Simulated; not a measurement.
System: Al.

How it was computed, with an electronic-structure code: a formula put on the sites of a structure type, uncorrected energy per atom over the elements' standard states (H N O F Cl as gases), plane-wave PAW DFT, cell and atoms relaxed at 0 K and 0 GPa, spin start parallel or as listed, metals to 4 meV/atom. Level: r2SCAN, no spin polarisation.

```csv
setting,value
wave cutoff,500 eV
```

The names give the starting types; a cell can relax into another structure.

Describe the result: the energy above the element's standard state of each starting structure type. The cases: grey arsenic (A7); simple cubic; simple hexagonal; alpha-mercury type; indium (bct).

The same space group, volume and energy are reached by indium (bct), alpha-mercury type and grey arsenic (A7) (No. 225). The lowest are grey arsenic (A7), alpha-mercury type and indium (bct), which are equal within what the calculation resolves; the next, simple hexagonal, is 0.290 eV/atom higher. In rising order: grey arsenic (A7) (0.002), alpha-mercury type (0.002), indium (bct) (0.002), simple hexagonal (0.292), simple cubic (0.456), in eV/atom. The volume per atom, in Å³, is 15.89 for grey arsenic (A7), 19.85 for simple cubic, 18.38 for simple hexagonal, 15.90 for alpha-mercury type and 15.89 for indium (bct). The final space group number is 225 for grey arsenic (A7), 221 for simple cubic, 191 for simple hexagonal, 225 for alpha-mercury type and 225 for indium (bct).

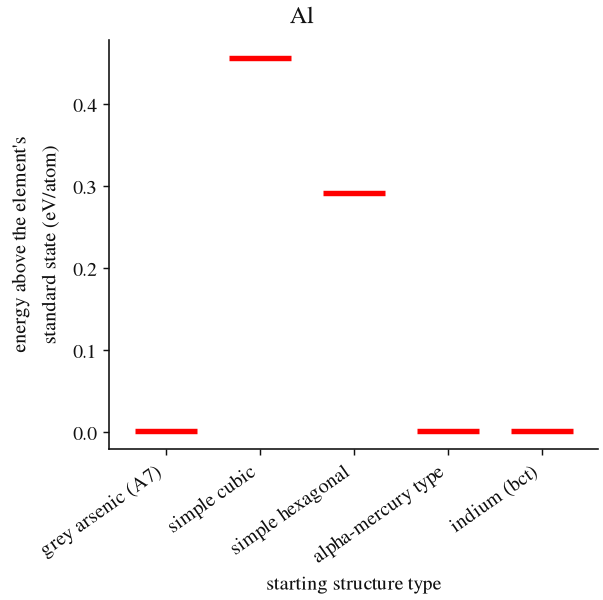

Run times: 5 timed runs behind this (r2SCAN cell relaxation) needed 21 s to 2.2 min of wall time each (median 27 s), on one thread (processor not recorded). The program was a development build.
